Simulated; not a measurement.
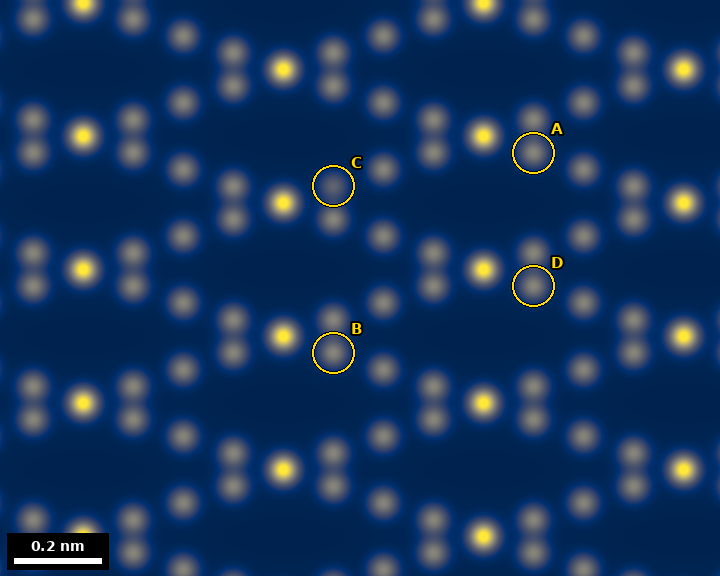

Z-contrast image of Pb (Pm-3n, No. 223) along [221]. Simulated incoherent Z contrast: every atom adds Z^1.6 spread by a probe of 0.51 Å full width; channelling and multiple scattering are left out. The probe carries 15 % of its weight in a tail 2.5 times as wide.

The sample is 3 repeats (58.2 Å) thick. One point defect was put into the perfect crystal, without relaxing the atoms around it. Brightness is counted from the darkest point of the image. Host structure: the end point of a relaxation with DFT, revPBE, plane waves (420 eV) with PAW, scalar-relativistic; the starting structure was generated, so it need not be a known form of this composition.

> Which ringed column holds the defect, and does it scatter more or less than its equals?

C; it scatters less. The column holds 3 atoms (Pb) through the sample, and one Pb atom is missing, so its peak drops to about 65 % of that of its equals.

Cost: the revPBE relaxation behind this (8 atoms in its input) needed 13 s of wall time on 4 threads of Arm Neoverse V1, with a peak memory of 0.78 GiB. The host was shared with other jobs. The program was a development build.
